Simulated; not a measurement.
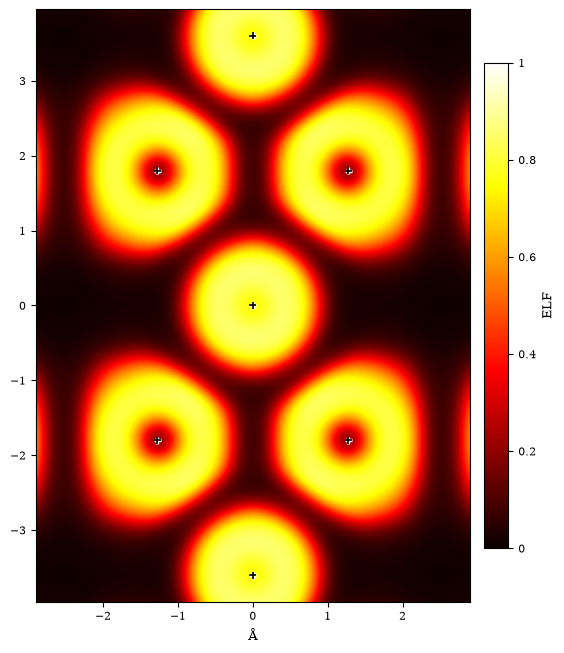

The electron localisation function on a plane through atoms (crosses mark nuclei in the plane).

Computed with an electronic-structure code, DFT PBE, scalar-relativistic, plane waves, PAW.

Candidates:
A. HfO2, a = 5.10 Å, b = 5.10 Å, c = 5.10 Å, α = 90.00°, β = 90.00°, γ = 90.00°. Space group Fm-3m; a generated structure, not necessarily the stable one; built by placing these elements on a known structure type.
B. LaC2, a = 3.95 Å, b = 3.95 Å, c = 6.58 Å, α = 90.00°, β = 90.00°, γ = 90.00°. Space group I4/mmm; a generated structure, not necessarily the stable one; computed without spin polarisation.

> Which system is this?

Candidate A: HfO2 on the (110) plane of the conventional cell, which holds Hf and O. Hf–O (2.21 Å): the ELF peaks at about 0.85 in the valence shell of O, 0.6 Å from its nucleus, and drops to about 0.15 between the two atoms (no localised pair shows between them).

Of two timed runs behind this (PBE single point; inputs of 3 atoms), the shorter took 0.74 s of wall time and the longer 7.3 s, on 2 threads of AMD EPYC 9R45 (Zen 5) or Arm Neoverse V1. The hosts were shared, so the times are rough. The program was a development build.
